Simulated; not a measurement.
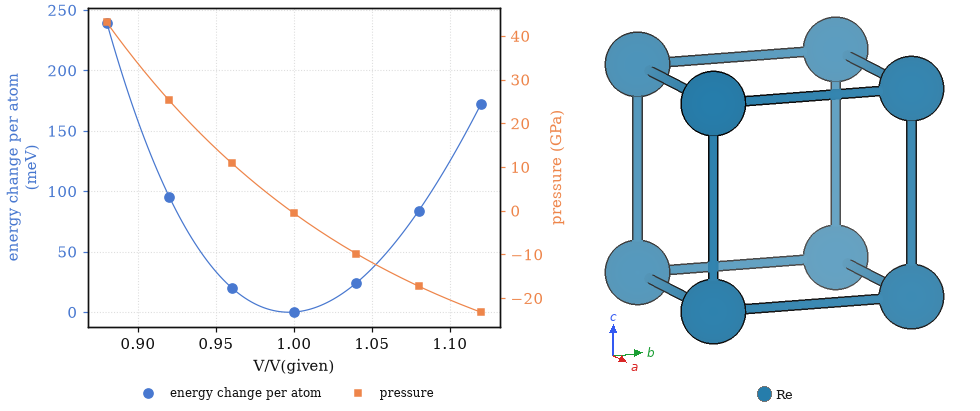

Plotted: energy change per atom and pressure against V/V(given) for Re, space group Pm-3m (No. 221). The conventional cell is drawn beside the plot.

Cell as given: a = 2.580 Å, b = 2.580 Å, c = 2.580 Å, α = 90.00°, β = 90.00°, γ = 90.00°; 1 atom.

Computed with an electronic-structure code: plane-wave DFT, scalar-relativistic PAW made under PBE with cores redone for the functional, no dispersion; the given relaxed cell is scaled uniformly, energy at zero smearing counts from the unscaled cell, pressure at the given Fermi-Dirac smearing is positive in compression. Level: PBE, no spin polarisation.

wave cutoff 420 eV; smearing width 0.1 eV; k mesh 14×14×14.

V(given) is 17.18 Å³/atom.

Q: Give the fitted equation-of-state parameters.

A: A third-order Birch–Murnaghan fit gives V0 = 17.13 Å³/atom, B0 = 261 GPa and B′ = 4.4.

Q: Read off the course of the pressure.

A: It falls from 43.08 GPa at V/V(given) 0.88 to −23.23 GPa at 1.12, and changes sign near 1.00.

Run times: 7 timed runs behind this (PBE equation of state) needed 1.9 to 3.3 s of wall time each (median 2.4 s), on one thread of Intel Xeon Platinum 8259CL (Skylake/Cascade Lake). The hosts were shared with other jobs. The program was a development build.
